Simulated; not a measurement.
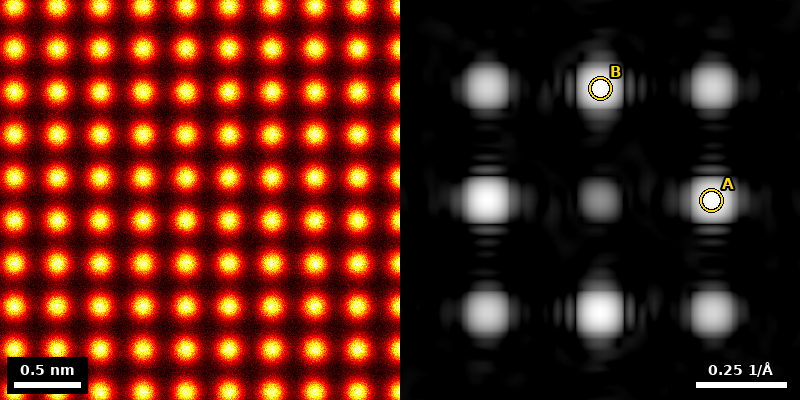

Integrated-DPC-like image of Ba (Fm-3m, No. 225) along [001]. Simulated as the projected potential of neutral atoms (B = 0.5 Å²) blurred by a 1.30 Å probe, the thin-sample limit of integrated differential phase contrast. Shot noise was added. Structure: the geometry given to an electronic-structure calculation, possibly off equilibrium; the starting structure was generated, so it need not be a known form of this composition.

The right panel is the modulus of the image's Fourier transform on a logarithmic scale.

a = 6.439 Å, b = 6.439 Å, c = 6.439 Å, α = 90.00°, β = 90.00°, γ = 90.00°

Q: Index the marked spots and give their plane spacings (the zone axis points at the viewer; indices equivalent by symmetry, or all signs reversed, are as good).

A: (-2 0 0), d = 3.22 Å; B: (0 -2 0), d = 3.22 Å. A and B enclose 90°, and every spot obeys the zone law hu + kv + lw = 0 for [001].

Timing: the r2SCAN single point behind this took 18 s on 2 threads (processor not recorded). The program was a development build.
